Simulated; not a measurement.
**SrMgH4: density, localisation and related maps**

Input file:

```
crystal:
  lattice:
    - [3.6821902992, 0.0, 0.0]
    - [0.0, 3.6821902992, 0.0]
    - [0.0, 0.0, 5.3822046674]
  atoms:
    - { symbol: Sr, position: [0.0, 0.0, 0.0] }
    - { symbol: Mg, position: [0.5, 0.5, 0.5] }
    - { symbol: H, position: [0.5, 0.0, 0.7187626084] }
    - { symbol: H, position: [0.0, 0.5, 0.2812373916] }
    - { symbol: H, position: [0.5, 0.0, 0.2812373916] }
    - { symbol: H, position: [0.0, 0.5, 0.7187626084] }
kpoints:
  mp_grid: { grid: [6, 6, 4] }
hamiltonian:
  xc: r2scan
  dispersion: rvv10
scf:
  occupations: { method: fermi_dirac, width: 0.03 }
relax:
  f_tol: 0.01
  cell: {}
  max_steps: 120
output:
  write_density: true
  write_potential: true
  elf: true
  volumetric_format: npy
```

Launched as:

```sh
dft run input.yaml --threads 2 --pin off --max-ram 2211MiB --backend cpu --events-out ev --progress --plain --runs-dir out
```

Below, planes, directions and counts refer to the conventional cell (a = 3.70 Å, b = 3.70 Å, c = 5.42 Å, α = 90.00°, β = 90.00°, γ = 90.00°).

The fields are those of the run's last geometry, not of the input's.

Space group P4/mmm; a cell that goes back to a database of computed crystals (as listed there, or changed since), not necessarily the ambient phase; started from the NaHoF4-123 prototype, which need not be the ambient phase.

Computed with an electronic-structure code, DFT, r2SCAN+rVV10, plane waves, PAW.

The density is the valence pseudo-density of a PAW calculation; it isn't the true density close to the nuclei.

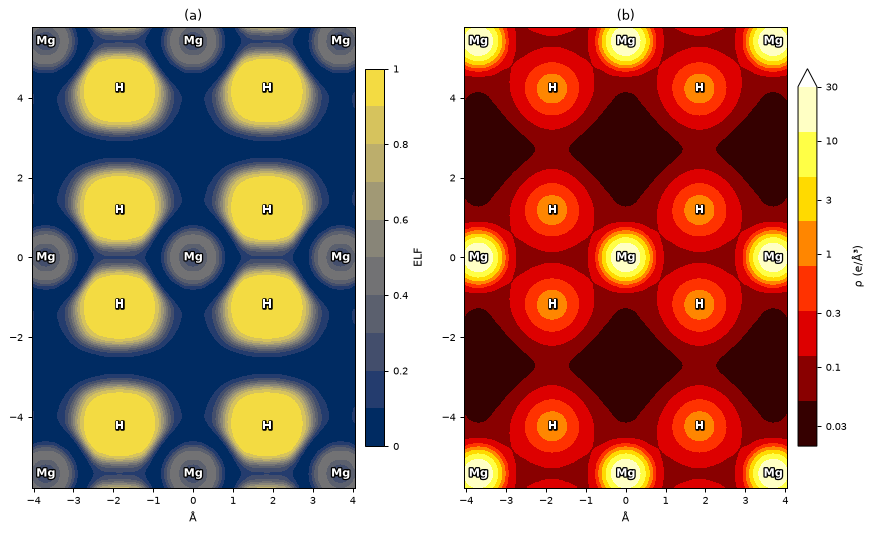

Figure 1. (a) electron localisation function; (b) valence charge density (pseudo) on the (100) plane of the conventional cell.

> What do the fields say about this system?

The section cuts through Mg and H sites. Mg–H (2.19 Å): ρ is about 0.13 e/Å³ halfway; the ELF climbs to about 1 towards the hydrogen: an ionic contact to a hydride ion. Between the atoms the lowest density in this plane is 0.01 e/Å³.

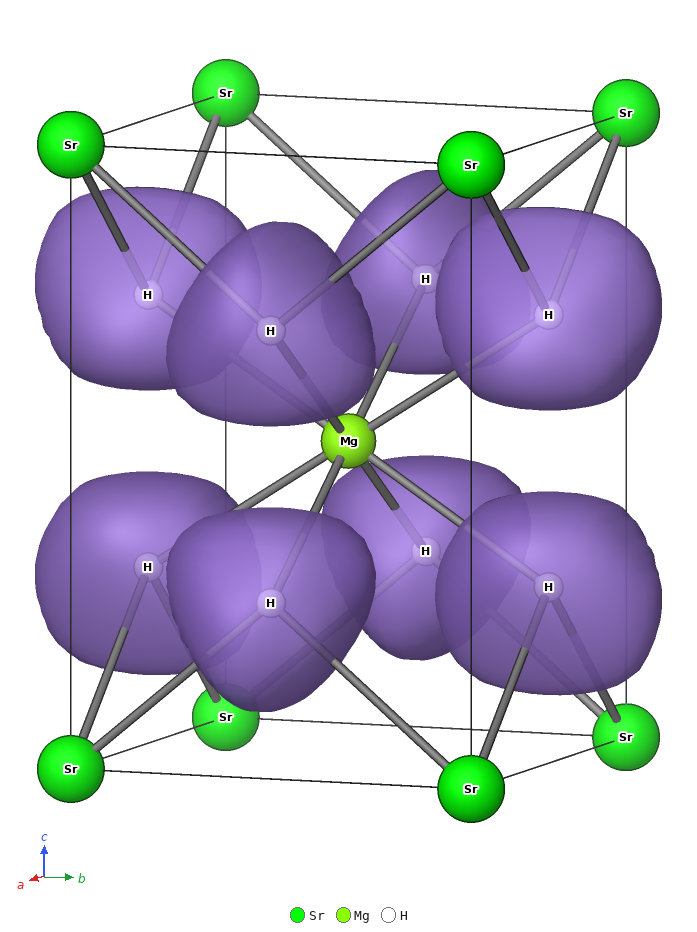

Figure 2. Isosurface of the electron localisation function at 0.75 (purple), seen slightly off an axis. Core shells and regions of very low density are left out. Sticks mark near contacts.

> What do the ELF domains correspond to?

The surface consists of four regions around hydrogen nuclei, counted in one cell of 6 atoms. Regions shared between cells count once. Profiles from the grid: Sr–H (2.40 Å): the ELF climbs to about 1 towards the hydrogen; a hydride-like H with a filled shell, bound largely ionically.

The r2SCAN+rVV10 relaxation behind this (6 atoms in its input) took 46 s of wall time on 2 threads of Intel Xeon Platinum 8259CL (Skylake/Cascade Lake), with a peak memory of 0.66 GiB. The host was shared, so the time is rough. The program was a development build.
